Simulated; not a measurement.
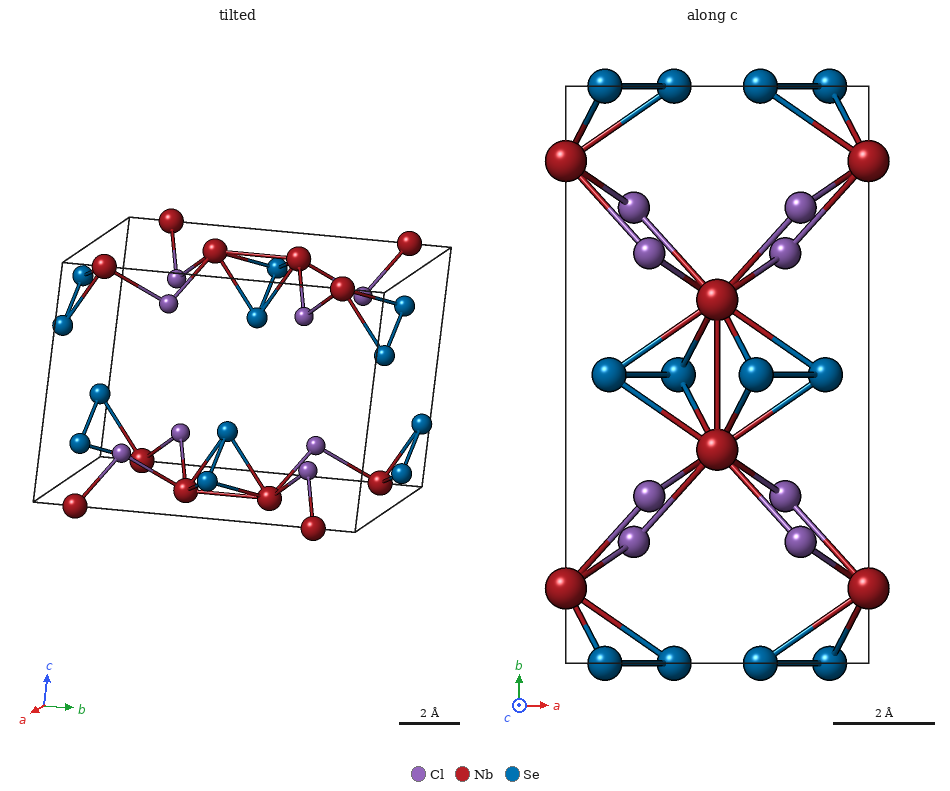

An orthographic ball-and-stick view of the structure, slightly off an axis and along the c axis. One conventional unit cell is framed, with atoms on its boundary repeated. Cell: a = 6.43 Å, b = 11.51 Å, c = 8.12 Å, α = 90.00°, β = 110.28°, γ = 90.00°.

The structure was taken from a generated cell, made by putting these elements into a known structure type (the compound may or may not exist in this form). Relaxation method: unnamed code, DFT, PAW plane waves, PBE.

Question: Summary of the structure:

Answer: This is NbSe₂Cl₂. Space group C2/m (No. 12), lattice base-centred monoclinic. It has 20 atoms to the cell (4 Nb, 8 Se, 8 Cl). Coordination numbers (contacts within bonding distance): Nb 9, Se 3 and Cl 2.

Run with DFT, PAW plane waves, PBE and these settings: plane waves up to 420 eV, k-points about 0.33 Å⁻¹ apart, cold smearing of 0.092 eV, no spin polarisation.

Question: Is the electronic structure metallic or gapped?

Answer: A semiconductor at this level, with a gap of 1.05 eV on the k-mesh.

Question: What charge does Bader's analysis assign to each element?

Answer: Nb +1.65 e; Se -0.23 e; Cl -0.60 e.

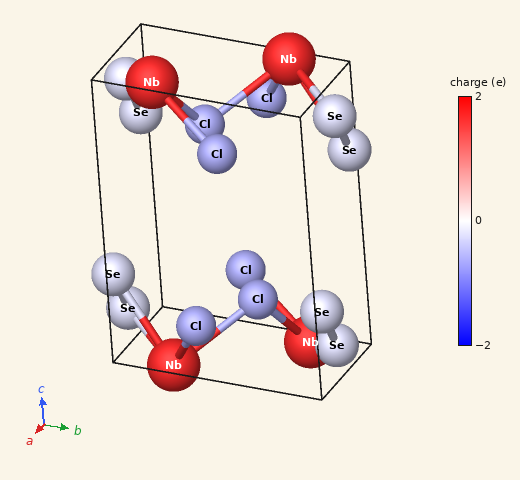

The atoms coloured by those charges. The run's cell of 10 atoms is drawn, so axes and origin can differ from the first picture.

Question: Is the structure relaxed at this level of theory?

Answer: Yes. The largest force is 0.02 eV/Å. The pressure is 0.0 GPa, close to zero.

Cost: the run behind this (10 atoms in its input) needed 9.8 min on 2 threads (processor not recorded). Command: `dft run input.yaml --threads 2 --pin off --max-ram 3584MiB --backend cpu --events-out ev --progress --plain --runs-dir out`. The program was a development build.
